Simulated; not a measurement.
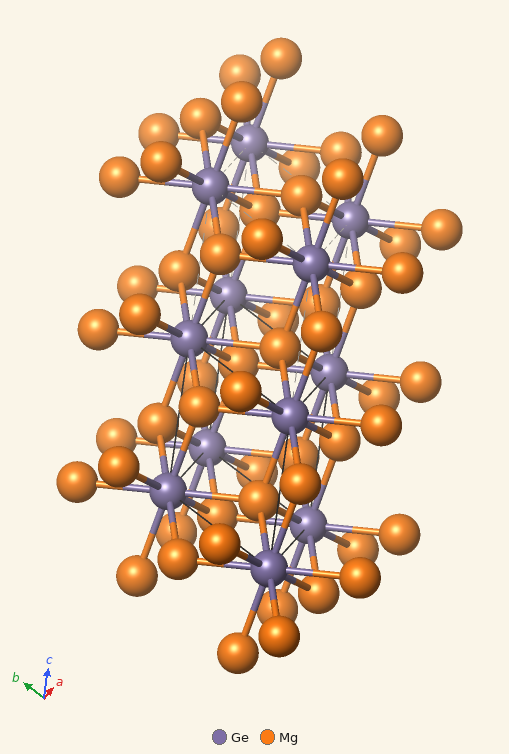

The figure gives a ball-and-stick picture of the atoms, viewed from a general direction. A 1×1×2 array of cells is drawn; the simulation cell has the solid edges. Atoms of adjacent cells appear where they bond to atoms in the box.

Input deck:
```yaml
crystal:
  lattice:
    - [0.121347623, 3.1771248111, 3.1771248111]
    - [3.1771248111, 0.121347623, 3.1771248111]
    - [3.1771248111, 3.1771248111, 0.121347623]
  atoms:
    - { symbol: Ge, position: [0.0, 0.0, 0.0] }
    - { symbol: Mg, position: [0.248641547, 0.248641547, 0.248641547] }
    - { symbol: Mg, position: [0.751358453, 0.751358453, 0.751358453] }
kpoints:
  mp_grid: { grid: [8, 8, 8] }
  band_path:
    path:
      - [0.0, 0.0, 0.0]
      - [0.5, 0.0, 0.5]
      - [0.625, 0.25, 0.625]
      - [0.375, 0.375, 0.75]
      - [0.5, 0.5, 0.5]
      - [0.5, 0.25, 0.75]
      - [0.0, 0.5, 0.5]
    npoints: 1
hamiltonian:
  xc: r2scan
scf:
  occupations: { method: fermi_dirac, width: 0.02 }
  n_extra_bands: 4
output:
  forces: true
  stress: true
  eigenvalues: true
```
Run as:
```sh
dft run input.yaml --threads 2 --pin off --max-ram 29491MiB --backend cpu --events-out ev --progress --plain --runs-dir out
```

Theory: DFT, r2SCAN, plane waves, PAW. Numerical settings: 500 eV cutoff, k-point mesh 8×8×8, Fermi-Dirac smearing of 0.02 eV, no spin polarisation.

What does the calculation say: metal or gapped?

Answer. A semiconductor at this level, with a gap of 0.16 eV, indirect; the smallest direct gap is 1.63 eV.

Which way would the volume go on relaxing?

Answer. The computed pressure is 4.3 GPa (compressed: it would expand).

Starting structure: a structure type filled with these elements by a generator (whether the compound takes this form wasn't checked). The cell was then strained or its atoms displaced on purpose. A calculation with the program used it as input.

At this level of theory the run's own cell isn't at rest (compressed, at 4 GPa), so its distances can differ from those at equilibrium, the more so the softer the solid.

Time and hardware: the r2SCAN single point behind this (3 atoms in its input) took 5.2 s (wall time) on 2 threads of AMD EPYC 7R13 (Zen 3), with a peak memory of 0.73 GiB. The host was shared with other jobs. The program was a development build.
